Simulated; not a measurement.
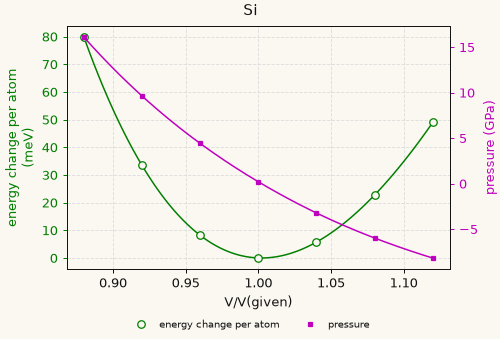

The figure shows the energy change per atom and pressure against V/V(given) for Si, space group Im-3m (No. 229).

Structure:
```cif
data_structure
_symmetry_space_group_name_H-M 'P 1'
_symmetry_Int_Tables_number 1
_cell_length_a 2.6675
_cell_length_b 2.6675
_cell_length_c 2.6675
_cell_angle_alpha 109.471
_cell_angle_beta 109.471
_cell_angle_gamma 109.471
_cell_volume 14.61
loop_
_atom_site_label
_atom_site_type_symbol
_atom_site_fract_x
_atom_site_fract_y
_atom_site_fract_z
_atom_site_occupancy
Si1 Si 0.00000 0.00000 0.00000 1
```

Method: plane-wave DFT, scalar-relativistic PAW made under PBE with cores redone for the functional, no dispersion; the given relaxed cell is scaled uniformly, energy at zero smearing counts from the unscaled cell, pressure at the given Fermi-Dirac smearing is positive in compression. Level: PBE, no spin polarisation.

```json
{"setting": "wave cutoff", "value": "420 eV"}
{"setting": "smearing width", "value": "0.1 eV"}
{"setting": "k mesh", "value": "16×16×16"}
```

V(given) is 14.61 Å³/atom.

How stiff is the solid, and where is its volume at rest?

Answer. A third-order Birch–Murnaghan fit gives V0 = 14.64 Å³/atom, B0 = 93.9 GPa and B′ = 4.2.

How does the pressure vary with V/V(given)?

Answer. It falls from 16.10 GPa at V/V(given) 0.88 to −8.16 GPa at 1.12, and changes sign near 1.00.

Timing: 7 timed runs behind this (PBE equation of state) needed 1.1 to 2.5 s of wall time each (median 1.7 s), on one thread of Intel Xeon Platinum 8259CL (Skylake/Cascade Lake). Launch command: `dft run input.yaml --threads 1 --pin off --max-ram 3584MiB --backend cpu --events-out ev --progress --plain --runs-dir out`. The hosts were shared, and the program was a development build.
